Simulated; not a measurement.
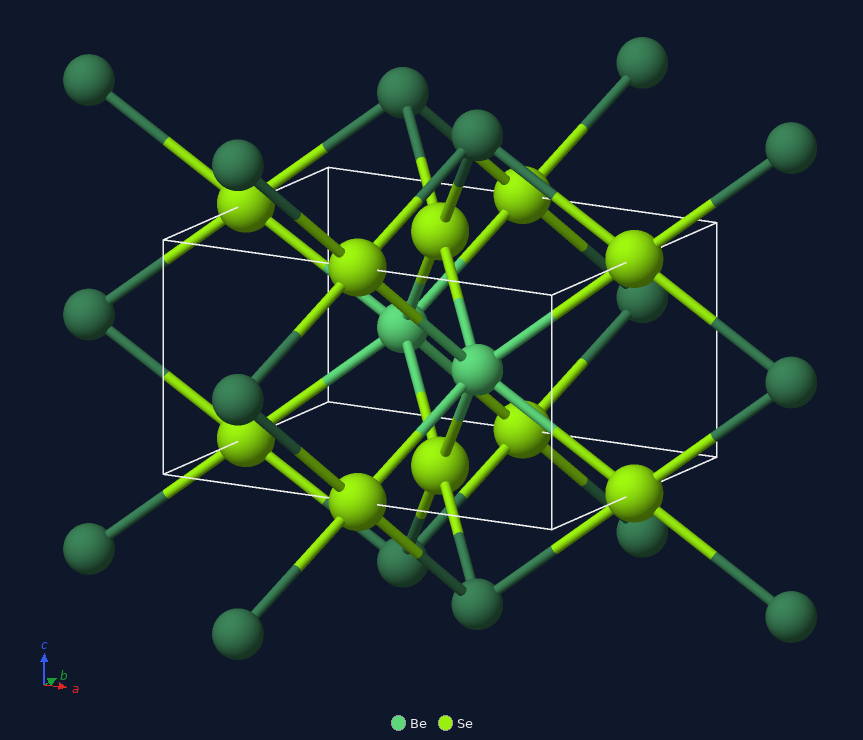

View slightly off an axis, drawn as a ball-and-stick model. Atoms at the boundary of the conventional unit cell (the box) are drawn once for each face, edge or corner they touch. The bonded neighbours beyond the faces are included, in fainter colours. Cell: a = 6.89 Å, b = 6.89 Å, c = 2.87 Å, α = 90.00°, β = 90.00°, γ = 120.00°.

The structure comes from a random cell made by a generator, so it need not be a real form of the compound. Earlier steps of the study, as a rule a relaxation of our own, may have changed the cell and positions, so they can lie some per cent off the listed ones. It was run through an electronic-structure code as a DFT input.

> In words:

The formula is Be2Se3. The space group is P6/mmm (No. 191); the lattice is primitive hexagonal. The cell comprises 1 formula unit: 2 Be, 3 Se. Each Be atom has six Se in a distorted trigonal prismatic arrangement at about 2.5 Å around it. Se is linked to four Be at about 2.5 Å. The bonds build a three-dimensional framework.

Calculation details: DFT PBE, scalar-relativistic, plane waves, PAW; a plane-wave cutoff of 420 eV, k-grid 6×6×12, Gaussian smearing of 0.1 eV, no spin polarisation.

> Is it conducting or gapped at this level?

No gap: in this calculation bands cross the Fermi level.

> Predict the Bader charges.

Be +1.54 e; Se -1.03 e.

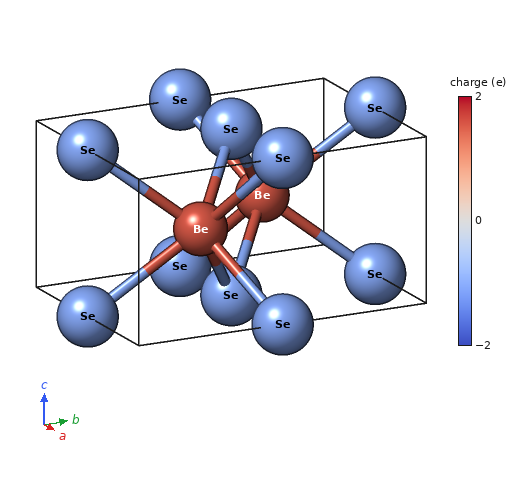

The atoms coloured by those charges. The run's cell of 5 atoms is drawn.

> Do the forces and the stress vanish for this geometry?

Yes. All forces vanish to within 0.01 eV/Å. The pressure is 0.0 GPa, close to zero.

The PBE single point behind this (5 atoms in its input) took 1.9 min of wall time on one thread of AMD EPYC (Zen 3), with a peak memory of 0.6 GiB. Command: `dft run input.yaml --threads 1 --pin off --max-ram 2560MiB --backend cpu --events-out ev --progress --plain --runs-dir out`. The host was shared, and the program was a development build.
